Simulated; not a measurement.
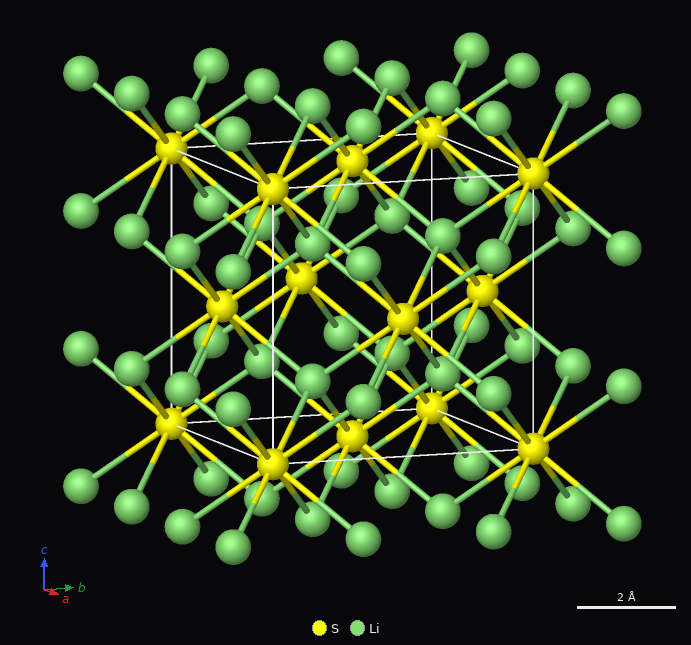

An orthographic ball-and-stick view of the structure, slightly off an axis. The edges of the drawn cell (a repeat of the simulation cell) are marked. Outside the box, the atoms bonded to those within are drawn.

Li₂S, a = 5.691 Å, b = 5.691 Å, c = 5.691 Å, α = 90.00°, β = 90.00°, γ = 89.51°. Strictly the space group is Immm (No. 71, within 0.01 Å). It is a distorted form of a face-centred cubic structure, space group Fm-3m (No. 225) within 0.25 Å: antifluorite. Provenance: a structure type filled with these elements by a generator (whether the compound takes this form wasn't checked). The cell was then strained or its atoms displaced on purpose. It was run through an electronic-structure code as a DFT input.

This one geometry was computed with an electronic-structure code (DFT, plane waves, PAW) at three levels of theory: r2SCAN, PBE and HSE06. It was relaxed with r2SCAN and then strained.

How does the band gap change with the level of theory?

PBE: a gap of 3.37 eV, indirect; r2SCAN: a gap of 3.86 eV, indirect; HSE06: a gap of 4.32 eV, indirect.

Collect the results in a table.

| level | cutoff (eV) | k-mesh of the run's cell | gap (eV) | pressure (GPa) |
| --- | --- | --- | --- | --- |
| r2SCAN | 500 | 8×8×8 | 3.86 | 0.0 |
| PBE | 420 | 8×8×8 | 3.37 | 0.3 |
| HSE06 | 420 | 6×6×6 | 4.32 | -0.4 |

Gaps are taken on the k-mesh, the band path or extra points of each run.

Wall-clock times with 3 atoms in the input: PBE single point, 3.3 s; r2SCAN single point, 8.1 s; HSE06 single point, 2.5 min. They ran on 4 threads (processor not recorded). Launch command: `dft run input.yaml --threads 4 --pin off --max-ram 3686MiB --backend cpu --events-out ev --progress --plain --runs-dir out`. The times give a sense of scale, and aren't a controlled comparison. The program was a development build.
